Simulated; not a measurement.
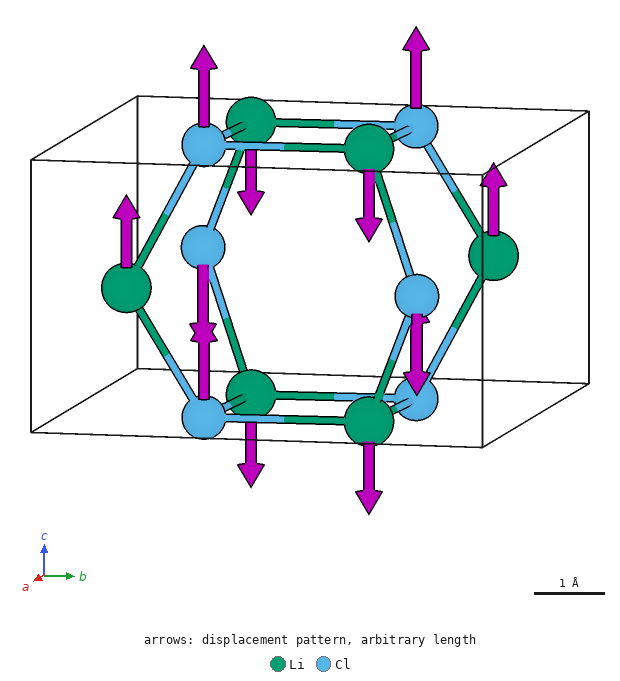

One vibrational mode of a crystal of LiCl (a generated structure) at the zone centre. The purple arrows are the displacements of the atoms (eigenvector over the root of the mass), of arbitrary overall length and sign. Style: ball-and-stick. Shown: the cell of the calculation, slightly off an axis.

These are results of DFT PBE, scalar-relativistic, plane waves, PAW, not measurements.

The input:
```yaml
crystal:
  lattice:
    - [6.6557626158, 0.0, 0.0]
    - [0.0, 6.6557626158, 0.0]
    - [0.0, 0.0, 3.9509480273]
  atoms:
    - { symbol: Li, position: [0.6709604279, 0.6709604279, 0.0] }
    - { symbol: Li, position: [0.8290395721, 0.1709604279, 0.5] }
    - { symbol: Li, position: [0.3290395721, 0.3290395721, 0.0] }
    - { symbol: Li, position: [0.1709604279, 0.8290395721, 0.5] }
    - { symbol: Cl, position: [0.8098347115, 0.8098347115, 0.5] }
    - { symbol: Cl, position: [0.6901652885, 0.3098347115, 0.0] }
    - { symbol: Cl, position: [0.1901652885, 0.1901652885, 0.5] }
    - { symbol: Cl, position: [0.3098347115, 0.6901652885, 0.0] }
basis:
  ecutwfc: 420
kpoints:
  mp_grid: { grid: [4, 4, 6] }
hamiltonian:
  xc: pbe
scf:
  occupations: { method: fixed }
output:
  eigenvalues: true
phonons:
  method: dfpt
  dielectric: true
  rigid_motions: translations
  eigenvectors: true
  qmesh: [1, 1, 2]
  temperatures: { t_max: 1000, t_step: 100 }
  qpath:
    path:
      - [[0.0, 0.0, 0.0], [0.0, 0.5, 0.0], [0.5, 0.5, 0.0], [0.0, 0.0, 0.0], [0.0, 0.0, 0.5], [0.0, 0.5, 0.5], [0.5, 0.5, 0.5], [0.0, 0.0, 0.5]]
      - [[0.0, 0.5, 0.0], [0.0, 0.5, 0.5]]
      - [[0.5, 0.5, 0.0], [0.5, 0.5, 0.5]]
    npoints: 8
```

Run as
```bash
dft run input.yaml --threads 1 --pin off --max-ram 2560MiB --backend cpu --events-out ev --progress --plain --runs-dir out
```

Frequencies are those without the non-analytic (LO–TO) term.

Give the symmetry, activity and frequency of this mode.

Answer. This is the B₁u mode at 111 cm⁻¹, optical level 3 of 16, counted from below, silent by symmetry (neither infrared- nor Raman-active). All motion is along c; atoms of one kind move against one another, with no net shift of any sublattice; it mainly bends the Cl–Li bonds; the kinetic energy is shared as Cl 86 %, Li 14 %.

Cost: the PBE phonon run behind this took 5.3 min of wall time on one thread of Arm Neoverse V1, with a peak memory of 1.2 GiB. The host was shared, so the time is rough. The program was a development build.
